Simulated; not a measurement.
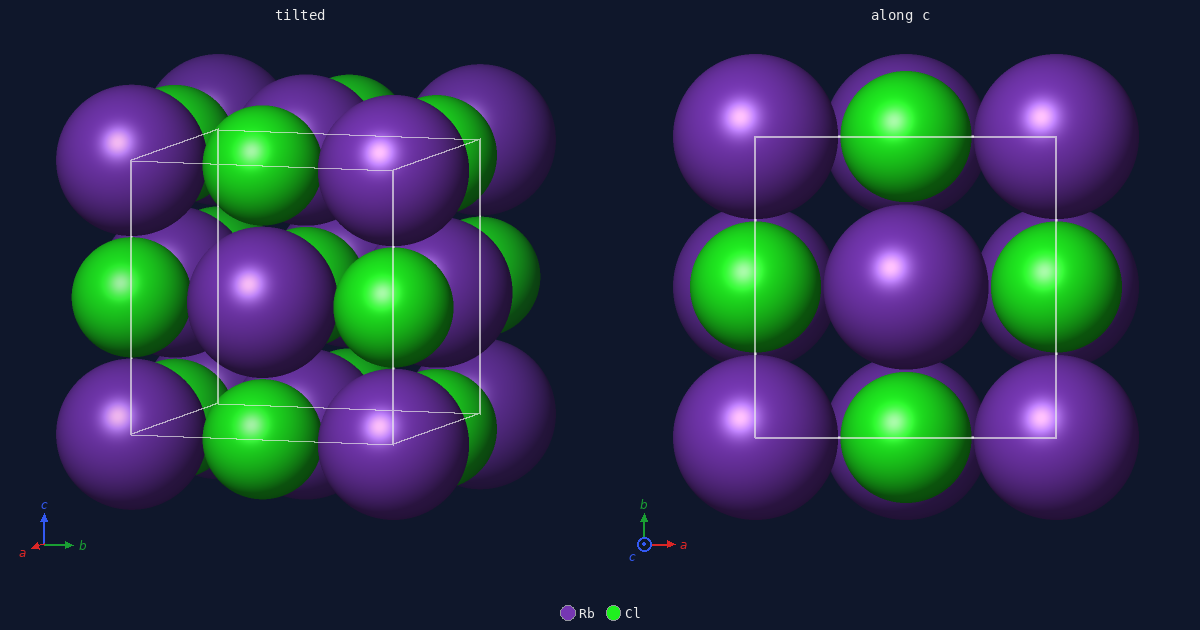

The crystal in a space-filling representation, seen slightly off an axis and along the c axis. The conventional unit cell is outlined; an atom on or near a face, edge or corner is repeated at each equivalent position.

RbCl, rock salt (NaCl type), space group Fm-3m (No. 225), a = 6.744 Å, b = 6.744 Å, c = 6.744 Å, α = 90.00°, β = 90.00°, γ = 90.00°. Its origin is a structure type filled with these elements by a generator (whether the compound takes this form wasn't checked). The cell was then strained or its atoms displaced on purpose. A calculation with the program used it as input.

This one geometry was computed with an electronic-structure code (DFT, plane waves, PAW) at three levels of theory: HSE06, r2SCAN and PBE. It was relaxed with r2SCAN and then strained.

**How does the band gap change with the level of theory?**

PBE: a gap of 4.77 eV, direct; r2SCAN: a gap of 5.37 eV, direct; HSE06: a gap of 6.05 eV, direct.

**Collect the results in a table.**

| level | cutoff (eV) | k-mesh of the run's cell | gap (eV) | pressure (GPa) |
| --- | --- | --- | --- | --- |
| HSE06 | 420 | 4×4×4 | 6.05 | -0.5 |
| r2SCAN | 500 | 6×6×6 | 5.37 | -0.8 |
| PBE | 420 | 6×6×6 | 4.77 | -0.3 |

Gaps are taken on the k-mesh, the band path or extra points of each run.

Wall time of the runs with 2 atoms in the input: PBE single point, 0.55 s; r2SCAN single point, 1.3 s; HSE06 single point, 12 s. They ran on 4 threads of Arm Neoverse V1. Launch command: `dft run input.yaml --threads 4 --pin off --max-ram 4608MiB --backend cpu --events-out ev --progress --plain --runs-dir out`. This isn't a like-for-like benchmark. The hosts were shared, so the times are rough. The program was a development build.
